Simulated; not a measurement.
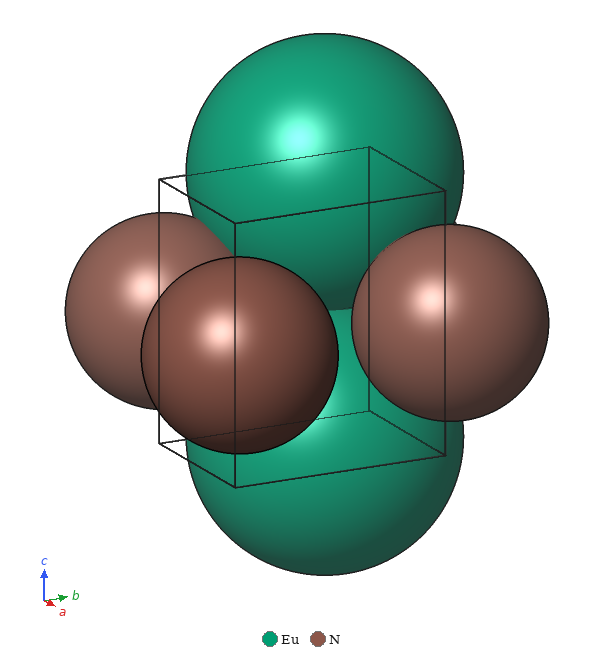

A space-filling rendering, viewed slightly off an axis. The wireframe shows the unit cell.

EuN, a = 3.436 Å, b = 3.462 Å, c = 3.129 Å, α = 90.00°, β = 90.00°, γ = 119.74°. Strictly the space group is Amm2 (No. 38, within 0.01 Å). It is a distorted form of a primitive hexagonal structure, space group P-6m2 (No. 187) within 0.25 Å: tungsten carbide (WC) type. It derives from a structure type filled with these elements by a generator (whether the compound takes this form wasn't checked). Earlier steps of the study, as a rule a relaxation of our own, may have changed the cell and positions, so they can lie some per cent off the listed ones. It went into a calculation with the program.

This one geometry was computed with an electronic-structure code (DFT, plane waves, PAW) at four levels of theory: PBE+U (U_eff = 2.00 eV on Eu f), PBE+U with spin-orbit coupling (U_eff = 6.00 eV on Eu f), PBE+U (U_eff = 7.00 eV on Eu f) and PBE+U (U_eff = 5.00 eV on Eu f).

Which level gives the highest pressure at this volume, and what does that say about its equilibrium volume?

Highest: PBE+U (U_eff = 2.00 eV on Eu f) (1.7 GPa) and PBE+U (U_eff = 5.00 eV on Eu f) (1.7 GPa), which points to the largest equilibrium volume. Lowest, with the smallest volume: PBE+U (U_eff = 7.00 eV on Eu f) (-1.7 GPa). Levels within 0.5 GPa of each other can't be told apart.

How does the band gap change with the level of theory?

All levels give a metal.

Collect the results in a table.

| level | cutoff (eV) | k-mesh of the run's cell | gap (eV) | pressure (GPa) | absolute moment (μB/atom) |
| --- | --- | --- | --- | --- | --- |
| PBE+U (U_eff = 2.00 eV on Eu f) | 420 | 10×10×10 | metal | 1.7 | 3.52 |
| PBE+U with spin-orbit coupling (U_eff = 6.00 eV on Eu f) | 420 | 10×10×10 | metal | -0.9 | 3.21 |
| PBE+U (U_eff = 7.00 eV on Eu f) | 420 | 10×10×10 | metal | -1.7 | 3.19 |
| PBE+U (U_eff = 5.00 eV on Eu f) | 420 | 10×10×10 | metal | 1.7 | 3.41 |

Gaps are taken on the k-mesh, the band path or extra points of each run.

Wall times with 2 atoms in the input: PBE+U single point (3 runs), 8.7 to 9.5 s each; PBE+U single point with spin-orbit coupling, 68 s. They ran on 2 threads of AMD EPYC 9R45 (Zen 5). Launch command: `dft run input.yaml --threads 2 --pin off --max-ram 2662MiB --backend cpu --events-out ev --progress --plain --runs-dir out`. Each time covers all that its run computed. The hosts were shared, so the times are rough. The program was a development build.
